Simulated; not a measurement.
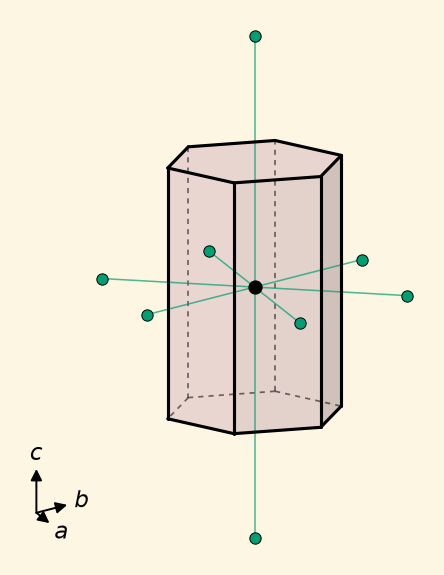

For InSb, the input geometry of an electronic-structure calculation (not necessarily at equilibrium); the starting structure was generated, so it need not be a known form of this composition: the Wigner–Seitz cell of the crystal's lattice, with lines to the lattice points that define its faces. All values are computed from the atomic coordinates in the standard setting (tolerance 0.002 Å).

a = 4.681 Å, b = 4.681 Å, c = 7.700 Å, α = 90.00°, β = 90.00°, γ = 120.00°; space group P6_3mc, No. 186.

Describe the polyhedron.

Answer. A hexagonal prism: 8 faces (6 with 4 edges, 2 with 6 edges), 18 edges, 12 vertices. Its volume is that of the primitive cell, 146.1 Å³.

Which lattice vectors do the faces bisect?

Answer.
| example | length (Å) | faces | edges of each | area (Å²) |
| --- | --- | --- | --- | --- |
| a + b | 4.68 | 6 | 4 | 20.8 |
| c | 7.70 | 2 | 6 | 19.0 |

The run behind this (4 atoms in its input) took 2.9 min of wall time on one thread (processor not recorded). The program was a development build.
